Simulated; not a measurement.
**Mending a single-point calculation on GaSb**

System: GaSb (P6₃/mmc, 4 atoms in the cell).
Method of run 1: DFT, r2SCAN, plane waves, PAW, no spin polarisation.

The structure was built on a prototype by a generator. The run did not end well. The geometry comes from this level: r2SCAN. Text and figures count atoms from 1; the logs count them from 0 in places.

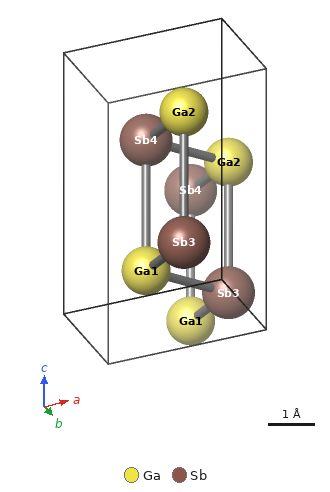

Figure 1. The structure as given in the input (ball-and-stick view of the cell of the calculation, repeated 1 × 2 × 1, seen at an oblique angle; atoms are numbered from 1 in the order of the input). Near neighbours in the crystal (not all of them lie inside the picture): Ga has 5 Sb at 2.71 to 2.96 Å; Sb has 5 Ga at 2.71 to 2.96 Å.

### The input, run 1
```yaml
crystal:
  lattice:
    - [4.6886257806, 0.0, 0.0]
    - [-2.3443128903, 4.0604690349, 0.0]
    - [0.0, 0.0, 5.9148461418]
  atoms:
    - { symbol: Ga, position: [0.3333333333, 0.6666666667, 0.25] }
    - { symbol: Ga, position: [0.6666666667, 0.3333333333, 0.75] }
    - { symbol: Sb, position: [0.6666666667, 0.3333333333, 0.25] }
    - { symbol: Sb, position: [0.3333333333, 0.6666666667, 0.75] }
kpoints:
  mp_grid: { grid: [6, 6, 4] }
hamiltonian:
  xc: r2scan
scf:
  occupations: { method: fermi_dirac, width: 0.02 }
  n_extra_bands: 5
  max_iter: 3
output:
  forces: true
  stress: true
  eigenvalues: true
```

Command:
```bash
dft run input.yaml --threads 4 --pin off --max-ram 3686MiB --backend cpu --events-out ev --progress --plain --runs-dir out
```

Hardware: 4 threads of Arm Neoverse V1, 24 GiB of memory available, shared host.

### Output, shortened to warnings, some set-up lines, iterations and results (run 1)
```
Error: did not converge after 3 iterations: onsite_residual = 8.88e-4 (threshold 1.00e-7), under the density mixer `msr1`, which `scf.mixing.algorithm: auto` chose by the deck's other keys (type `scf.mixing.algorithm: msr1` to keep it); raise `scf.max_iter`, which need not help a stalled SCF, or adjust the mixing (`scf.mixing`) or, under a smearing, its width (`scf.occupations.width`, in either …
Basis set: ecut = 500 eV, 2895 PW (Γ), exchange–correlation on 144×144×180 points (64 copies of the dense FFT grid, shifted against one another)
Symmetry: 24 space group operations
k-points: 21 of 144
Initial density: superposition of atomic densities (neutral atoms: chi_scale 0, normalization atom), corrected by the library's trained network
[...]
SCF iter   1: F=—  HF=-20578.355603 eV  |F-HF|=—  |Δ(HF+E_count)|=         —  Δρ=7.05e-3  dr2=2.12e-2  dr2_τ=3.48e-3  ethr=1.77e-3  ⟨swp⟩=4.6  Hψ=6842  notcnv=0
SCF iter   2: F=—  HF=-20578.405863 eV  |F-HF|=—  |Δ(HF+E_count)|=   5.03e-2  Δρ=5.20e-3  dr2=2.17e-2  dr2_τ=1.53e-4  ethr=3.79e-5  ⟨swp⟩=3.9  Hψ=4589  notcnv=0
SCF iter   3: F=—  HF=-20578.382941 eV  |F-HF|=—  |Δ(HF+E_count)|=   2.29e-2  Δρ=1.07e-3  dr2=5.83e-4  dr2_τ=4.88e-6  ethr=3.79e-5  ⟨swp⟩=3.1  Hψ=4120  notcnv=0
Error: did not converge after 3 iterations: onsite_residual = 8.88e-4 (threshold 1.00e-7), under the density mixer `msr1`, which `scf.mixing.algorithm: auto` chose by the deck's other keys (type `scf.mixing.algorithm: msr1` to keep it); raise `scf.max_iter`, which need not help a stalled SCF, or …
```

What should be changed in this input?

Answer. Some settings of this run were drawn to be unusual or wrong. The run did not converge. Its last values aren't those of a finished run.

A run of the same system that converges differs from this input as follows (lines with − go, lines with + come):
```diff
-  max_iter: 3
```

### Output, shortened to warnings, some set-up lines, iterations and results (run 2)
```
Basis set: ecut = 500 eV, 2895 PW (Γ), exchange–correlation on 144×144×180 points (64 copies of the dense FFT grid, shifted against one another)
Symmetry: 24 space group operations
k-points: 21 of 144
Initial density: superposition of atomic densities (neutral atoms: chi_scale 0, normalization atom), corrected by the library's trained network
[...]
SCF iter   1: F=—  HF=-20578.357966 eV  |F-HF|=—  |Δ(HF+E_count)|=         —  Δρ=7.50e-3  dr2=2.35e-2  dr2_τ=3.40e-3  ethr=1.77e-3  ⟨swp⟩=6.9  Hψ=2945  notcnv=0
SCF iter   2: F=—  HF=-20578.410065 eV  |F-HF|=—  |Δ(HF+E_count)|=   5.21e-2  Δρ=5.81e-3  dr2=2.52e-2  dr2_τ=2.02e-4  ethr=4.20e-5  ⟨swp⟩=3.0  Hψ=1618  notcnv=0  defer=10
SCF iter   3: F=—  HF=-20578.382924 eV  |F-HF|=—  |Δ(HF+E_count)|=   2.71e-2  Δρ=9.87e-4  dr2=5.09e-4  dr2_τ=5.01e-6  ethr=4.20e-5  ⟨swp⟩=3.0  Hψ=1204  notcnv=0  defer=10
SCF iter   4: F=—  HF=-20578.382661 eV  |F-HF|=—  |Δ(HF+E_count)|=   2.64e-4  Δρ=2.14e-4  dr2=4.95e-5  dr2_τ=6.63e-7  ethr=9.09e-7  ⟨swp⟩=2.0  Hψ=1358  notcnv=0  defer=10
SCF iter   5: F=—  HF=-20578.382646 eV  |F-HF|=—  |Δ(HF+E_count)|=   1.41e-5  Δρ=3.63e-5  dr2=1.17e-6  dr2_τ=2.27e-8  ethr=8.85e-8  ⟨swp⟩=2.0  Hψ=1275  notcnv=0  defer=10
SCF iter   6: F=-20578.382647 eV  HF=-20578.382647 eV  |F-HF|=2.70e-8  |Δ(HF+E_count)|=   8.73e-8  Δρ=5.69e-6  dr2=2.74e-8  dr2_τ=5.37e-10  ethr=1.79e-10  ⟨swp⟩=8.5  Hψ=3373  …
SCF 1 converged in 6 iterations: F = -20578.382647 eV  dr2 = 2.74e-8
SCF converged after 6 iterations
Free energy (F): -20578.382647 eV
Harris-Foulkes:  -20578.382647 eV  (|F-HF|=2.70e-8)
Internal energy: -20578.381130 eV  (E = F + TS)
E sigma→0 (E₀):  -20578.381888 eV
Entropy (-TS):   -0.001517 eV (-0.379 meV/atom)
Fermi energy:    7.746396 eV
--- Per-component energies (eV) ---
  E_band       = -547.676814
  E_kinetic    = 641.451468
  E_local      = -7758.036179  (includes V_loc(G=0)·N_el)
  E_nonlocal   = 1578.084250
  E_hartree    = 3576.923921
  E_xc         = -378.090271
  E_vxc        = -322.996442  (∫ρ·V_xc dr)
  E_paw        = -13209.691830  (= ΣΔE_a)
  E_vpaw       = -1860.350431  (= ΣTr[D̂ρ^β])
  E_aug_tail   = -0.000075  (compensation charges beyond the density's cutoff)
  E_vtau       = 20.315070  (kinetic-family band-sum trace: ∫τ·v_τ [+ j·A + Jᵃ·Aᵃ] dr)
  E_ewald      = -5028.728348
  E_core_change = -0.294066  (= ΣΔE_core)
  E_smearing   = -0.001517  (= −TS)
  E_closure    = -0.000000  (closes the sum)
  Σ components = -20578.382647   (vs F -20578.382647, Δ=0.00e0)
--- Forces (eV/Å), atoms counted from 1 ---
  atom   1  Ga     0.00000000    -0.00000000     0.00000000
  atom   2  Ga    -0.00000000     0.00000000     0.00000000
  atom   3  Sb     0.00000000    -0.00000000     0.00000000
  atom   4  Sb    -0.00000000     0.00000000     0.00000000
  max |Σ_I F_I| component: 6.94e-18 eV/Å
--- Stress (GPa, compression-positive) ---
       -0.002307       0.000000       0.000000
        0.000000      -0.002307       0.000000
        0.000000       0.000000      -0.009100
  P = ⅓ Tr σ = -0.0046 GPa (-0.046 kbar)
```

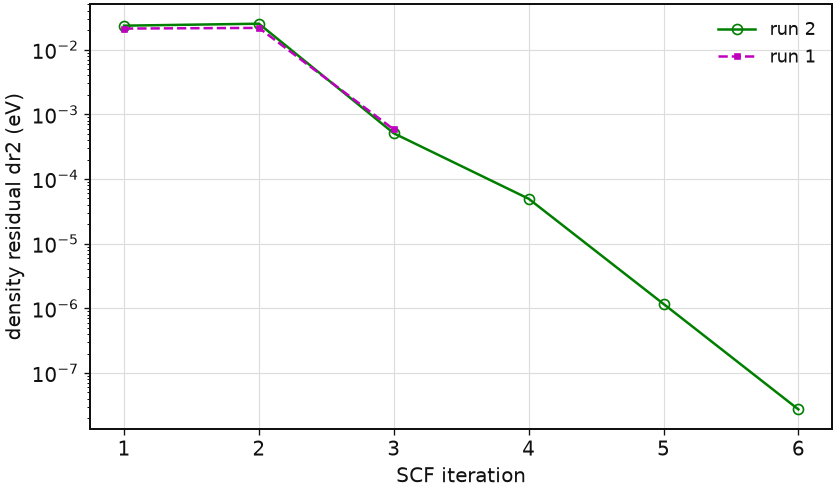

Figure 2. Convergence of the two runs: density residual dr2 against the SCF iteration. Run 2 takes 6 iterations in all, and run 1 stops after 3.

### The two runs side by side

| quantity | run 1 | run 2 |
| --- | --- | --- |
| outcome | not converged | converged |
| free energy per atom (eV) | – | −5144.5957 |
| gap on the mesh (eV) | – | 0.00 |
| pressure (GPa) | – | 0.00 |
| volume per atom (Å³) | – | 28.15 |
| largest force (eV/Å) | – | 0.000 |
| SCF iterations | – | 6 |
| irreducible k-points | – | 21 |
| plane waves at Γ | – | 2895 |
| wall time (shared host) | 3 s | 4 s |
